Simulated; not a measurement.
# HfTiO$_{4}$: band-structure calculation (part 2 of 2)

HfTiO$_{4}$ (P2₁, 12 atoms in the cell); DFT, PBE, plane waves, PAW, no spin polarisation; cutoff 420 eV, 6×6×6 k-mesh, Fermi–Dirac smearing of 0.02 eV. The structure was built on a prototype by a generator; it need not be a known phase. The geometry comes from this level: r2SCAN.

File rho_z.tsv, continued:
```
3.262464	7.186015e-1
3.404310	7.256669e-1
3.546156	7.563844e-1
3.688002	7.786206e-1
3.829849	7.759462e-1
3.971695	7.534345e-1
4.113541	7.356595e-1
4.255387	7.638208e-1
4.397233	8.813279e-1
4.539080	1.108165e0
4.680926	1.419742e0
4.822772	1.749304e0
4.964618	2.006245e0
```

File v_z.tsv:
```
# z_ang	v_es[eV]	v_tot[eV]
# format = dft-planar-average/11
# xc	pbe
# density_cutoff_ev	1680
# datasets	Hf=:simpson_from_first_knot:soft	Ti=:simpson_from_first_knot:soft	O=:simpson_from_first_knot:soft
# lattice	4.848839945	0.000000000	0.003653320
# lattice	0.000000000	4.956885949	0.000000000
# lattice	0.003828943	0.000000000	5.106463267
# sites	12
# site	72	1.282587910	1.202106854	0.172546681
# site	22	1.334942393	3.752938248	2.408265430
# site	22	3.517726495	1.274495274	2.701851157
# site	72	3.570080978	3.680549829	4.937569906
# site	8	0.222956272	1.831481614	1.913480354
# site	8	0.467948145	4.244630227	0.677579007
# site	8	2.169162409	2.486705805	3.687616908
# site	8	2.281599984	4.951494298	3.868833003
# site	8	2.683506479	4.965148779	1.422499679
# site	8	2.571068904	2.473051323	1.241283584
# site	8	4.384720743	1.766187253	4.432537580
# site	8	4.629712616	4.309924589	3.196636233
0.000000	5.169835e0	-7.561680e0
0.141846	5.040510e0	-7.613860e0
0.283692	5.116644e0	-7.343121e0
0.425539	5.706552e0	-6.500241e0
0.567385	6.630569e0	-5.354178e0
0.709231	7.573429e0	-4.291568e0
0.851077	8.331814e0	-3.494521e0
0.992924	8.970126e0	-2.863392e0
1.134770	9.547986e0	-2.315855e0
1.276616	9.893761e0	-1.972086e0
1.418462	9.781076e0	-2.049194e0
1.560309	9.395904e0	-2.354917e0
1.702155	9.004654e0	-2.662480e0
1.844001	8.636455e0	-2.947675e0
1.985847	8.212183e0	-3.273746e0
2.127694	7.707401e0	-3.706621e0
2.269540	7.272663e0	-4.070784e0
2.411386	7.194006e0	-4.089522e0
2.553232	7.304983e0	-3.956623e0
2.695079	7.194006e0	-4.089522e0
2.836925	7.272663e0	-4.070784e0
2.978771	7.707401e0	-3.706621e0
3.120617	8.212183e0	-3.273746e0
3.262464	8.636455e0	-2.947675e0
3.404310	9.004654e0	-2.662480e0
3.546156	9.395904e0	-2.354917e0
3.688002	9.781076e0	-2.049194e0
3.829849	9.893761e0	-1.972086e0
3.971695	9.547986e0	-2.315855e0
4.113541	8.970126e0	-2.863392e0
4.255387	8.331814e0	-3.494521e0
4.397233	7.573429e0	-4.291568e0
4.539080	6.630569e0	-5.354178e0
4.680926	5.706552e0	-6.500241e0
4.822772	5.116644e0	-7.343121e0
4.964618	5.040510e0	-7.613860e0
```

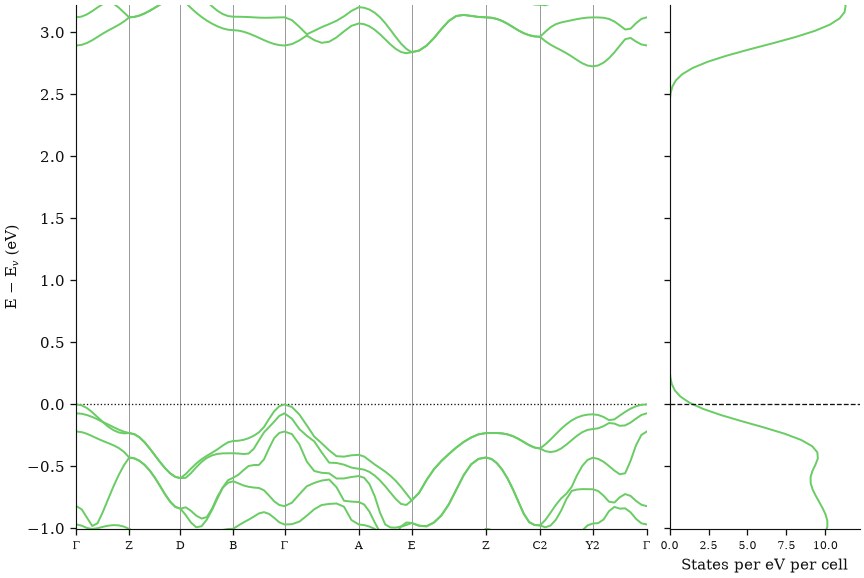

*Band structure along Γ–Z–D–B–Γ–A–E–Z–C2–Y2–Γ and density of states (the curve is built from the levels of the k mesh with Gaussians 0.3 eV wide, which also blur the band edges), with energies from the valence-band top.*

There is a gap of 2.73 eV on this path, indirect, from Γ to Y2.

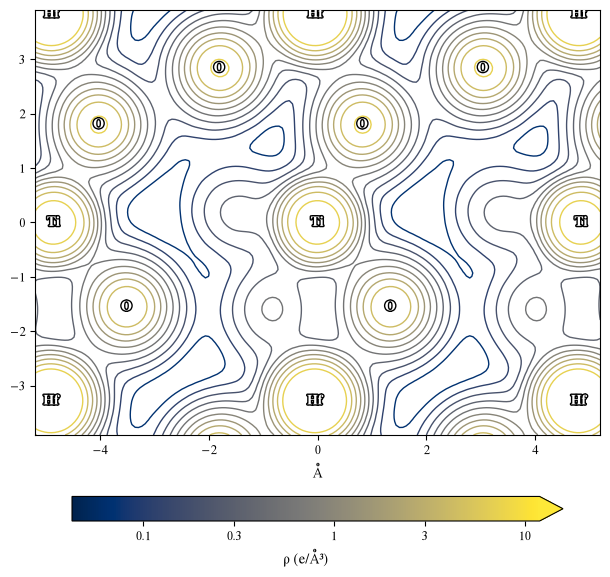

*Valence pseudo-density on the (011) plane of the conventional cell.*

Hf–O (2.03 Å): ρ at the midpoint is about 0.9 e/Å³. Ti–O (1.98 Å): ρ at the midpoint is about 0.68 e/Å³. Ti–O (2.06 Å): ρ at the midpoint is about 0.56 e/Å³. Hf–O (2.22 Å): ρ at the midpoint is about 0.53 e/Å³. Away from the nuclei the density in this plane falls to 0.04 e/Å³ at its lowest. The plotted fields are those of the smooth pseudo-waves, so they aren't physical inside the PAW spheres.

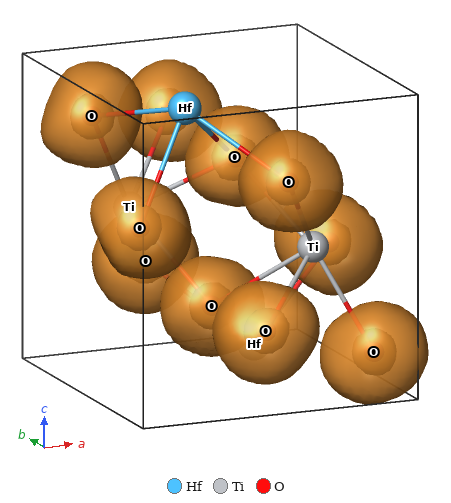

*Isosurface of the ELF at 0.7 (orange), seen slightly off an axis. Core shells and regions of very low density are left out. Sticks mark near contacts. The outline is the cell set on symmetry axes.*

Values along some short contacts: Ti–O (1.83 Å): the ELF is about 0.30 at the midpoint. Hf–O (2.03 Å): the ELF peaks at about 0.85 in the valence shell of O, 0.6 Å from its nucleus, and drops to about 0.20 between the two atoms.

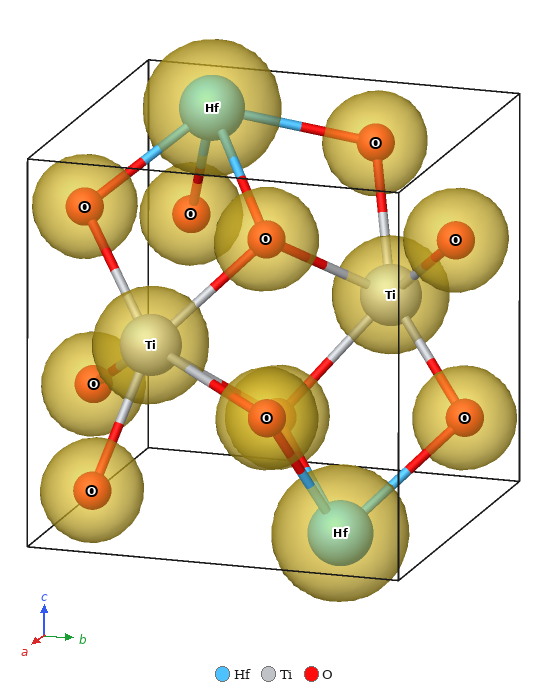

*Isosurface of the valence charge density (pseudo) at 1.5 e/Å³ (yellow), seen slightly off an axis. Sticks mark near contacts. The outline is the cell set on symmetry axes.*

At this value the density breaks into separate islands; it holds about 70 % of the electrons treated as valence (semicore included). It is pinched off along the Ti–O (1.83 Å), Hf–O (2.03 Å), Ti–O (1.98 Å) and Ti–O (2.06 Å) contacts. On the grid the lowest density along these lines, outside the cores, is 1 e/Å³ (Ti–O, 1.83 Å), 0.83 e/Å³ (Hf–O, 2.03 Å), 0.68 e/Å³ (Ti–O, 1.98 Å) and 0.56 e/Å³ (Ti–O, 2.06 Å).

The run was set up as follows.

Input:
```yaml
crystal:
  lattice:
    - [4.8488399446, 0.0, 0.0036533196]
    - [0.0, 4.956885949, 0.0]
    - [0.0038289434, 0.0, 5.1064632673]
  atoms:
    - { symbol: Hf, position: [0.2644878506, 0.2425125102, 0.0336006377] }
    - { symbol: Ti, position: [0.274939447, 0.7571161182, 0.4714145314] }
    - { symbol: Ti, position: [0.725060553, 0.2571161182, 0.5285854686] }
    - { symbol: Hf, position: [0.7355121494, 0.7425125102, 0.9663993623] }
    - { symbol: O, position: [0.0456854893, 0.3694822986, 0.3746846595] }
    - { symbol: O, position: [0.0964025108, 0.8563098427, 0.1326215] }
    - { symbol: O, position: [0.4467869836, 0.5016669398, 0.7218273116] }
    - { symbol: O, position: [0.4699475251, 0.9989122906, 0.7572983358] }
    - { symbol: O, position: [0.5532130164, 1.0016669398, 0.2781726884] }
    - { symbol: O, position: [0.5300524749, 0.4989122906, 0.2427016642] }
    - { symbol: O, position: [0.9035974892, 0.3563098427, 0.8673785] }
    - { symbol: O, position: [0.9543145107, 0.8694822986, 0.6253153405] }
kpoints:
  mp_grid: { grid: [6, 6, 6] }
  band_path:
    path:
      - [0.0, 0.0, 0.0]
      - [6.358451664966e-35, -0.5, 2.427677084307e-18]
      - [-1.411179465472e-20, -0.5, 0.5]
      - [-1.411179465472e-20, 4.123967923942e-21, 0.5]
      - [0.0, 0.0, 0.0]
      - [0.5, 2.069764723685e-18, 0.5]
      - [0.5, -0.5, 0.5]
      - [6.358451664966e-35, -0.5, 2.427677084307e-18]
      - [0.5, -0.5, -3.125685963145e-18]
      - [0.5, 2.065640755761e-18, -5.532679872894e-18]
      - [0.0, 0.0, 0.0]
    npoints: 10
hamiltonian:
  xc: pbe
scf:
  occupations: { method: fermi_dirac, width: 0.02 }
  n_extra_bands: 7
output:
  forces: true
  stress: true
  eigenvalues: true
  write_density: true
  write_potential: true
  elf: true
  volumetric_format: npy
```

Summary:

```tsv
quantity	value
outcome	converged
space group (tolerance 0.01 Å)	P2₁ (4)
electrons treated	124
free energy	−40999.7669 eV
Fermi energy	14.456 eV
gap on the k-point mesh	2.73 eV
pressure	5.86 GPa
largest force (length of the vector)	0.079 eV/Å
hardware	1 × NVIDIA H100 80GB HBM3, 2 threads of AMD EPYC (Zen 3), 1656 GiB of memory available, shared host
wall time	9 s (CPU time 9.4 s)
peak memory	1.2 GiB
```

Spin–orbit coupling is left out, which matters for Hf. The cell is under a pressure of 5.9 GPa at this level, so it is not at its volume of zero pressure.
